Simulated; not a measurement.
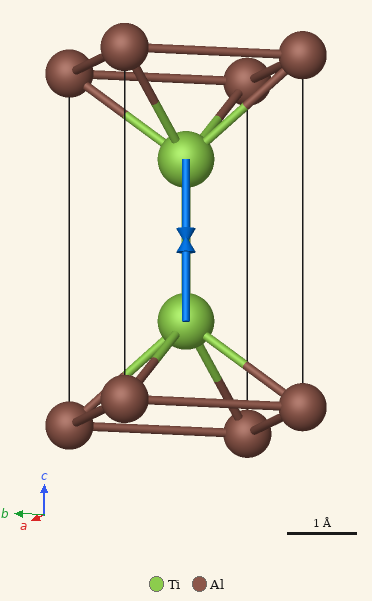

A relaxation of solid Ti$_{2}$Al (a generated structure, set up in P4/mmm) (coarse preliminary run). The starting structure is drawn; blue arrows show the displacements (the part carried along by the change of the cell is left out), 10 times their true length.

The picture is a ball-and-stick view of the cell of the calculation, seen from a free direction.

Computed with DFT PBE, scalar-relativistic, plane waves, PAW. (plane-wave cutoff 420 eV; k-point mesh 6 × 6 × 4; occupations gaussian; smearing width 0.1 eV; no spin polarisation; cell and atoms relaxed; force threshold 0.04 eV/Å; at most 70 steps)

Which element moves most?

Answer. Titanium: up to 0.13 Å, against 0.00 Å for aluminium.

What did the optimiser do to the structure, and how much energy did it gain?

Answer. The largest moves relative to the cell, 0.13 Å, are those of Ti atoms. Al stays in place. Cell: a = b 2.735 → 2.786 Å (+1.9 %), c 5.226 → 6.744 Å (+29.1 %). Volume +33.9 %. Among the contacts that change: Ti–Ti 2.822 → 3.896 Å, Ti–Ti 2.404 → 2.848 Å, Al–Ti 2.394 → 2.771 Å, Ti–Ti 2.735 → 2.786 Å. The space group stays P4/mmm (No. 123). After 8 accepted moves (10 points after the start) the energy has fallen by 1002 meV per atom. The largest force component goes from 3.6 to 0.027 eV/Å. The pressure goes from 59.61 to −0.08 GPa. The SCF was repeated twice at an unchanged geometry on a basis and grid sized afresh for the cell, which shifted the energy by 37.0 meV per atom at most. Cost: 41 s on 1 thread of Intel(R) Xeon(R) Processor @ 2.50GHz (Skylake/Cascade Lake), with other jobs on the host, peak memory 0.37 GiB.

Limits of the set-up: the k-point mesh may be coarse for a cell with partly filled bands.
